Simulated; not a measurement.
The calculation's input:

```
crystal:
  lattice:
    - [6.2219531803, 0.0, 0.0]
    - [0.0, 6.2219531803, 0.0]
    - [0.0, 0.0, 3.5919490134]
  atoms:
    - { symbol: Mg, position: [0.0, 0.5, 0.0] }
    - { symbol: Mg, position: [0.5, 0.0, 0.0] }
    - { symbol: I, position: [0.5, 0.5, 0.0] }
basis:
  ecutwfc: 420
kpoints:
  mp_grid: { grid: [8, 8, 12] }
  band_path:
    path:
      - [[0.0, 0.0, 0.0], [0.0, 0.5, 0.0], [0.5, 0.5, 0.0], [0.0, 0.0, 0.0], [0.0, 0.0, 0.5], [0.0, 0.5, 0.5], [0.5, 0.5, 0.5], [0.0, 0.0, 0.5]]
      - [[0.0, 0.5, 0.0], [0.0, 0.5, 0.5]]
      - [[0.5, 0.5, 0.0], [0.5, 0.5, 0.5]]
    npoints: 14
hamiltonian:
  xc: pbe
scf:
  occupations: { method: gaussian, width: 0.1 }
  n_extra_bands: 7
output:
  forces: true
  stress: true
  eigenvalues: true
  populations: true
  dos: { projected: true, de: 0.02, nscf_kmesh: { grid: [10, 10, 15] } }
  bader: true
  write_density: true
  write_potential: true
  elf: true
  volumetric_format: npy
```

Launched as:

```sh
dft run input.yaml --threads 1 --pin off --max-ram 2048MiB --backend cpu --events-out ev --progress --plain --runs-dir out
```

Below, planes, directions and counts refer to the conventional cell (a = 6.22 Å, b = 6.22 Å, c = 3.59 Å, α = 90.00°, β = 90.00°, γ = 90.00°).

Space group P4/mmm; a structure generated by program, which may or may not match a known phase; computed without spin polarisation.

Theory: DFT PBE, scalar-relativistic, plane waves, PAW.

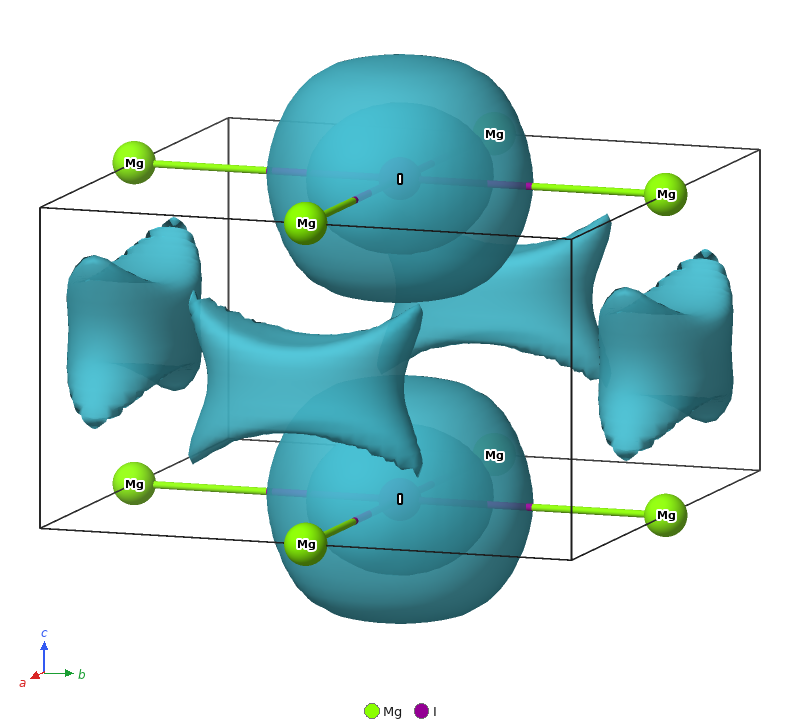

Mg₂I. Isosurface of the electron localisation function at 0.65 (cyan), seen slightly off an axis. Only the valence region is drawn (cores and ρ < 0.01 e/Å³ removed). Sticks mark near contacts.

In a PAW calculation such maps are meaningful between the atoms, not at the nuclei.

Describe the localisation domains.

Answer. The surface consists of one region wrapped around I (its valence shell) and two pockets between the atoms, centred on no nucleus (multi-centre or interstitial), counted in one cell of 3 atoms. Regions shared between cells count once.

Values along some short contacts:
Mg–I (3.11 Å): the ELF peaks at about 0.75 in the valence shell of I, 1.3 Å from its nucleus, and is about 0.60 at the midpoint.

Does the calculation give a band gap?

Answer. It is metallic or semimetallic at this level of theory: no gap opens.

How much charge does the calculation move between the atoms?

Answer. Electrons move from Mg towards I. Bader charges: Mg +0.53 and I −1.06 e.

The PBE single point behind this (3 atoms in its input) took 43 s on one thread of Intel Xeon 6975P-C (Granite Rapids), with a peak memory of 0.82 GiB. The host was shared, so the time is rough. The program was a development build.
